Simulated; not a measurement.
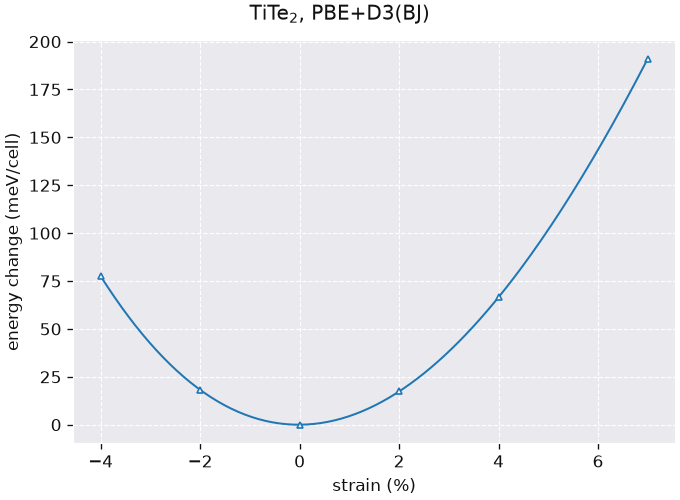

The picture above shows the energy change against strain for TiTe₂ (a slab or sheet, periodic in two directions).

Cell as given: a = 3.680 Å, b = 3.680 Å, c = 32.000 Å, α = 90.00°, β = 90.00°, γ = 120.00°; 3 atoms.

How it was computed, with an electronic-structure code: a free-standing sheet under strain in its plane, atoms relaxed at each strain, energy counts from the given unstrained cell, the sheet is isolated along c, plane waves with PAW datasets, Γ-centred k mesh. Level: PBE with D3(BJ), no spin polarisation.

```tsv
setting	value
wave cutoff	420 eV
k mesh	15×15×1
occupations	Gaussian
smearing width	0.1 eV
boundary	isolated
strain kind	biaxial
```

Tabulate the plotted points.

```csv
strain (%),energy change (meV/cell)
-4,78
-2,18
0,0
2,17
4,67
7,191
```

Wall-clock times with 3 atoms in the input: PBE+D3(BJ) relaxation (5 runs), 58 to 73 s each; PBE+D3(BJ) cell relaxation, 72 s. They ran on one thread (processor not recorded). The times give a sense of scale, and aren't a controlled comparison. The program was a development build.
